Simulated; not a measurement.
**CuNi4: density, localisation and related maps**

Input file:

```
crystal:
  lattice:
    - [2.4922848287, 0.0, 0.0]
    - [-1.2461424144, 2.1583819751, 0.0]
    - [0.0, 0.0, 20.628182]
  atoms:
    - { symbol: Cu, position: [0.6666666667, 0.3333333333, 0.75] }
    - { symbol: Cu, position: [0.3333333333, 0.6666666667, 0.25] }
    - { symbol: Ni, position: [0.6666666667, 0.3333333333, 0.148009], spin: 0.54 }
    - { symbol: Ni, position: [0.6666666667, 0.3333333333, 0.351991], spin: 0.54 }
    - { symbol: Ni, position: [0.6666666667, 0.3333333333, 0.549401], spin: 0.74 }
    - { symbol: Ni, position: [0.6666666667, 0.3333333333, 0.950599], spin: 0.74 }
    - { symbol: Ni, position: [0.3333333333, 0.6666666667, 0.049401], spin: 0.74 }
    - { symbol: Ni, position: [0.3333333333, 0.6666666667, 0.450599], spin: 0.74 }
    - { symbol: Ni, position: [0.3333333333, 0.6666666667, 0.648009], spin: 0.54 }
    - { symbol: Ni, position: [0.3333333333, 0.6666666667, 0.851991], spin: 0.54 }
basis:
  ecutwfc: 420
kpoints:
  mp_grid: { grid: [18, 18, 2] }
  band_path:
    path:
      - [[0.0, 0.0, 0.0], [0.5, 0.0, 0.0], [0.33333333, 0.33333333, 0.0], [0.0, 0.0, 0.0], [0.0, 0.0, 0.5], [0.5, 0.0, 0.5], [0.33333333, 0.33333333, 0.5], [0.0, 0.0, 0.5]]
      - [[0.5, 0.0, 0.5], [0.5, 0.0, 0.0]]
      - [[0.33333333, 0.33333333, 0.5], [0.33333333, 0.33333333, 0.0]]
    npoints: 14
hamiltonian:
  xc: pbe
scf:
  occupations: { method: gaussian, width: 0.1 }
  n_extra_bands: 25
output:
  forces: true
  stress: true
  eigenvalues: true
  populations: true
  dos: { projected: true, de: 0.02, nscf_kmesh: { grid: [22, 22, 3] } }
  bader: true
  write_density: true
  write_potential: true
  elf: true
  volumetric_format: npy
magnetization:
  spin_polarized: true
checkpoint:
  read: start.run
  write: ck
  compress: false
  write_wavefunctions: false
  write_every: 100000
```

Run with:

```sh
dft run input.yaml --threads 4 --pin off --max-ram 8192MiB --backend cpu --events-out ev --progress --plain --runs-dir out
```

Below, planes, directions and counts refer to the conventional cell (a = 2.49 Å, b = 2.49 Å, c = 20.63 Å, α = 90.00°, β = 90.00°, γ = 120.00°).

Space group P6₃/mmc; a structure generated by program, which may or may not match a known phase; spin-polarised.

All numbers below come from DFT PBE, scalar-relativistic, plane waves, PAW.

The density is the valence pseudo-density of a PAW calculation; it isn't the true density close to the nuclei.

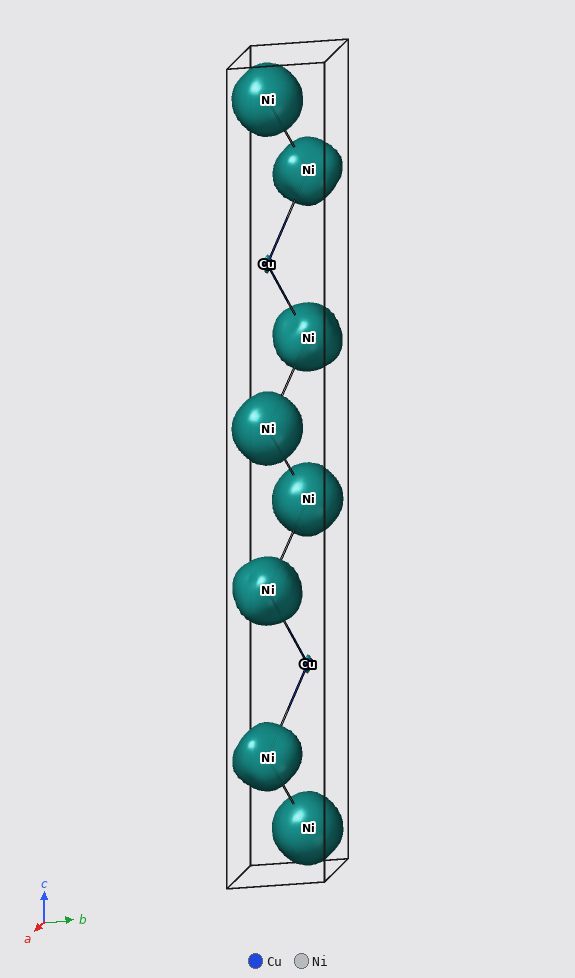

Figure 1. Isosurfaces of the spin density (up minus down) at +0.02 (teal) and −0.02 e/Å³ (pink), seen slightly off an axis. Sticks mark near contacts.

Which atoms carry the moments, and with what signs?

Answer. The largest spin moments sit on Ni: +0.7 μB (×4) and +0.5 μB (×4) in one cell of 10 atoms: parallel moments (a ferromagnetic arrangement) in this solution. The cell of the calculation (10 atoms) carries 4.4 μB of net spin moment. Only one sign reaches the isovalue.

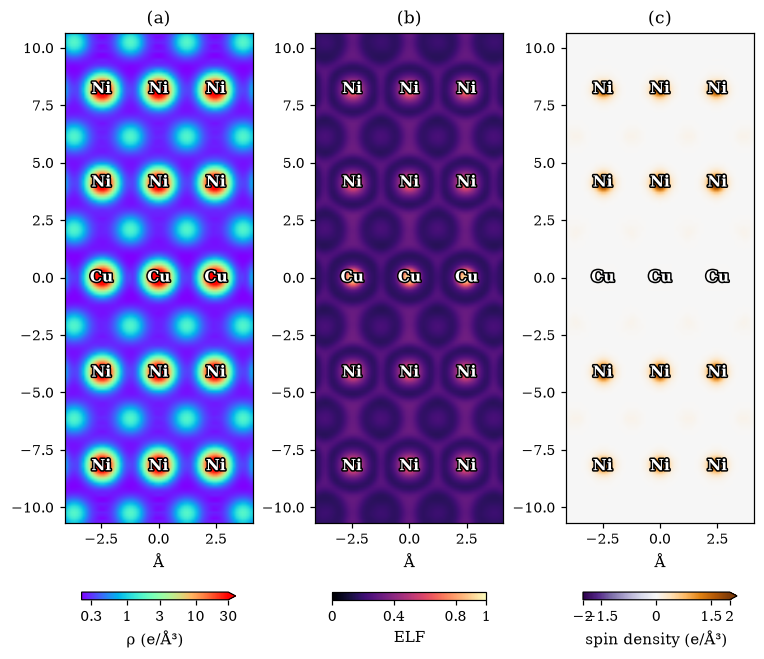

Figure 2. (a) valence electron density; (b) ELF; (c) magnetisation density (up minus down) on the (010) plane of the conventional cell.

Describe what can be read from this map.

Answer. Atoms in the plane: Cu and Ni. Atoms just off the plane (Cu, 0.7 Å away and Ni, 0.7 Å away) can leave unmarked features too. Ni–Ni (2.49 Å): ρ at the midpoint is about 0.33 e/Å³; the ELF is about 0.25 at the midpoint (no shared electron pair shows on this line). Cu–Cu (2.49 Å): ρ at the midpoint is about 0.32 e/Å³; the ELF is about 0.20 at the midpoint: no localised pair shows between them. Between the atoms the lowest density in this plane is 0.22 e/Å³. The features right at Cu and Ni lie inside the PAW spheres, where the map follows smoothed inner orbitals and isn't to be read closely.

Does the calculation give a band gap?

Answer. It is gapless in this calculation (a metal or semimetal).

Which way does charge flow, and how much by Bader's partition?

Answer. Very little charge moves. Bader charges: Cu +0.03 and Ni −0.01 e.

Time and hardware: the run behind this (10 atoms in its input, 2 SCF iterations) took 2.2 min of wall time on 4 threads of Arm Neoverse V1, with a peak memory of 1.7 GiB. The host was shared with other jobs. The program was a development build.
